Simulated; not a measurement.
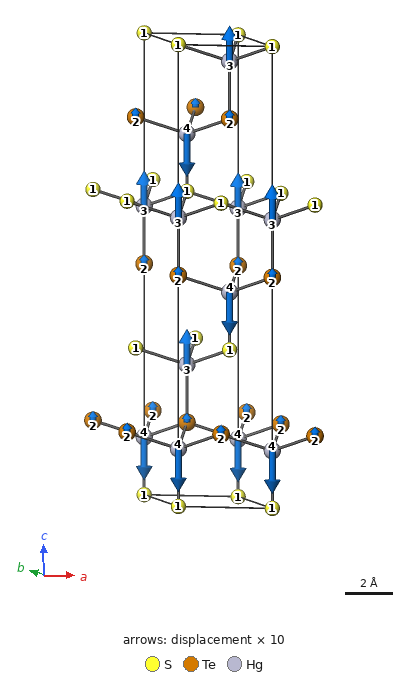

A relaxation of a crystal of Hg$_{2}$TeS (a generated structure, set up in R3m). The starting structure is drawn; blue arrows show the displacements (the part carried along by the change of the cell is left out), 10 times their true length.

The picture is a ball-and-stick view of the conventional cell (3 times the calculation's cell), seen slightly off an axis. Lengths and directions refer to the drawn axes.

Level of theory: DFT, PBE, plane waves, PAW.

The input:
```yaml
crystal:
  lattice:
    - [2.0448340373, 1.1805854819, 6.6784]
    - [-2.0448340373, 1.1805854819, 6.6784]
    - [0.0, -2.3611709637, 6.6784]
  atoms:
    - { symbol: S, position: [0.0, 0.0, 0.0] }
    - { symbol: Te, position: [0.5, 0.5, 0.5] }
    - { symbol: Hg, position: [0.625, 0.625, 0.625] }
    - { symbol: Hg, position: [0.125, 0.125, 0.125] }
kpoints:
  mp_grid: { grid: [6, 6, 6] }
hamiltonian:
  xc: pbe
scf:
  occupations: { method: fermi_dirac, width: 0.02 }
relax:
  f_tol: 0.005
  cell: {}
```

### Which element moves most?

Mercury: up to 0.19 Å, against 0.04 Å for tellurium.

### Describe the change and its energy.

The energy falls by 1.972 eV per cell of the calculation in 7 accepted moves (9 points after the start). The largest force component goes from 2.1 to 0.00079 eV/Å. Pressure: 24.07 GPa at the start and 0.02 GPa at the end. The SCF was repeated twice at an unchanged geometry on a basis and grid sized afresh for the cell, which shifted the energy by 12.1 meV per cell of the calculation at most. The atom that moves furthest relative to the cell is Hg4 (0.19 Å along −c). Largest moves by element: Hg 0.19 Å, Te 0.04 Å, S 0.01 Å. The volume changes by +31.2 %, with a = b 4.090 → 4.471 Å (+9.3 %), c 20.035 → 21.993 Å (+9.8 %). Near-neighbour distances that change, for instance: Te2–Hg3 2.504 → 2.864 Å, Te2–Hg4 2.504 → 2.825 Å, S1–Hg3 2.504 → 2.689 Å, S1–Hg4 2.504 → 2.568 Å. Bond angles that change, for instance: Te2–Hg4–Te2 109.5° → 104.6°, Hg4–Te2–Hg4 109.5° → 104.6°, S1–Hg4–Te2 109.5° → 114.0°. The space group stays R3m (No. 160).

Timing: the PBE relaxation behind this (4 atoms in its input) needed 91 s of wall time on 2 threads (processor not recorded). The program was a development build.
